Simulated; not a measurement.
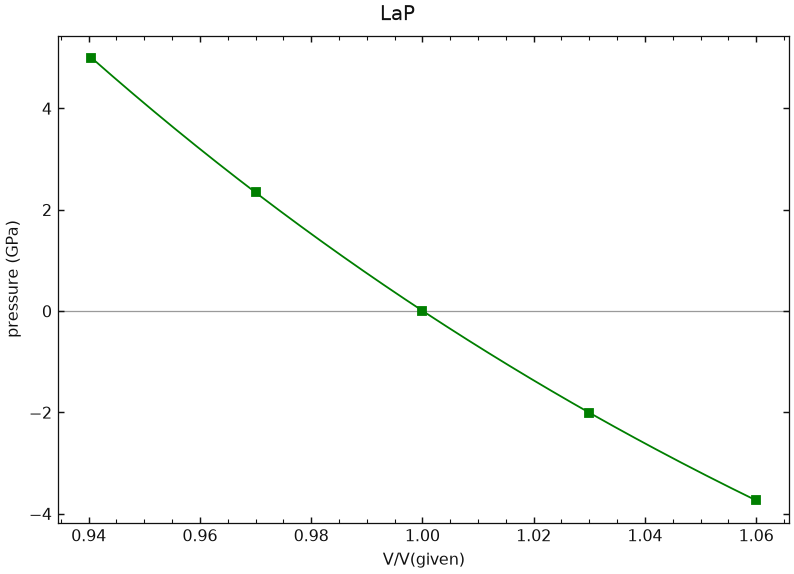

The figure shows the pressure against V/V(given) for LaP, space group Fm-3m (No. 225) (cell built by us, not taken from a database).

Starting cell:
```xyz
2
Lattice="0.0000 3.0261 3.0261 3.0261 0.0000 3.0261 3.0261 3.0261 0.0000" Properties=species:S:1:pos:R:3 pbc="T T T"
La    0.0000    0.0000    0.0000
P     3.0261    3.0261    3.0261
```

Method: periodic Kohn-Sham DFT of a crystal at fixed atoms, scaled to the stated factor times the given cell; pressure positive in compression. Level: PBE.

```csv
setting,value
method,frozen-core PAW
relativity,scalar
k mesh,11×11×11
occupations,Fermi–Dirac
smearing width,0.08 eV
wave cutoff,420 eV
PAW set,soft_2
```

V(given) is 27.71 Å³/atom.

Question: How does the pressure vary with V/V(given)?

Answer: It falls from 5.000 GPa at V/V(given) 0.941 to −3.738 GPa at 1.060, and changes sign near 1.000.

Question: What does the calculation give for the volume at zero pressure from a fit of the pressures?

Answer: 27.7 Å³/atom.

Question: What does the calculation give for the bulk modulus from that fit?

Answer: 72.5 GPa.

Note: no spin-orbit coupling on heavy atoms.

Timing: 5 timed runs behind this (inputs of 2 atoms) needed 4.7 to 13 s of wall time each (median 5.2 s), on one thread of Arm Neoverse V1. Launch command: `dft run input.yaml --threads 1 --pin off --max-ram 2048MiB --backend cpu --events-out ev --progress --plain --runs-dir out`. The hosts were shared with other jobs. The program was a development build.
